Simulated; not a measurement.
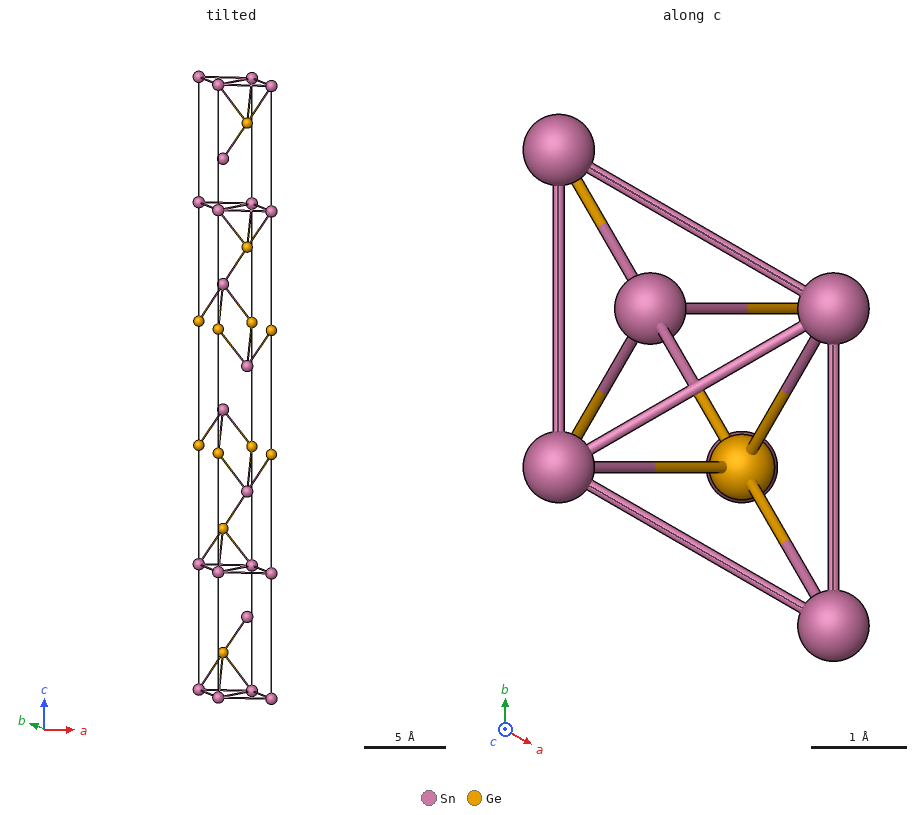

This ball-and-stick model is shown slightly off an axis and along the c axis. The lines enclose the conventional unit cell; boundary atoms appear with their images. Cell: a = 3.34 Å, b = 3.34 Å, c = 38.56 Å, α = 90.00°, β = 90.00°, γ = 120.00°.

The structure comes from a structure type filled with these elements by a generator (whether the compound takes this form wasn't checked). Earlier steps of the study may have refined or changed the cell and positions. A calculation with the program used it as input.

> Caption:

Its composition is Sn$_{3}$Ge$_{2}$. The atoms follow space group R-3m (No. 166); the Bravais lattice is rhombohedral (trigonal R). In the cell are 9 Sn, 6 Ge, which makes 3 formula units. Counting contacts within bonding distance, the coordination numbers are Sn 9 to 12 (mean 10.0) and Ge 6.

Calculation details: DFT PBE, scalar-relativistic, plane waves, PAW; a kinetic-energy cutoff of 420 eV, k-points about 0.18 Å⁻¹ apart, Gaussian smearing of 0.1 eV, no spin polarisation.

> Does it come out as a metal, or with a gap?

No gap: in this calculation bands cross the Fermi level.

> What net charge does each kind of atom have (Bader)?

Sn +0.07 to +0.12 e; Ge -0.13 e.

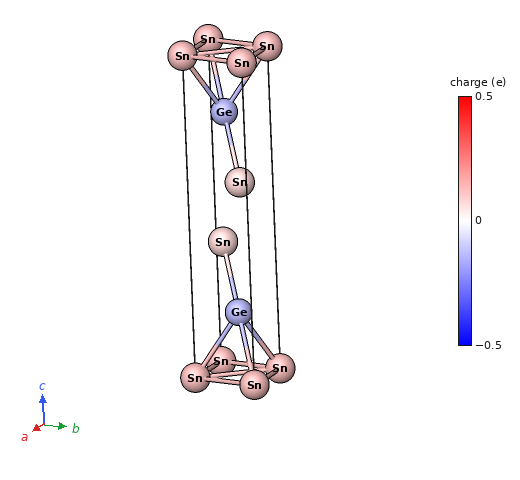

The atoms coloured by those charges. The run's cell of 5 atoms is drawn in a reduced setting, so axes and origin can differ from the first picture.

> Is the structure in equilibrium?

Yes. The largest force is 0.01 eV/Å. The pressure is 0.0 GPa, close to zero.

The PBE single point behind this (5 atoms in its input) took 4.9 min of wall time on one thread of AMD EPYC 7R43 (Zen 3), with a peak memory of 1.4 GiB. Command: `dft run input.yaml --threads 1 --pin off --max-ram 2560MiB --backend cpu --events-out ev --progress --plain --runs-dir out`. The host was shared, and the program was a development build.
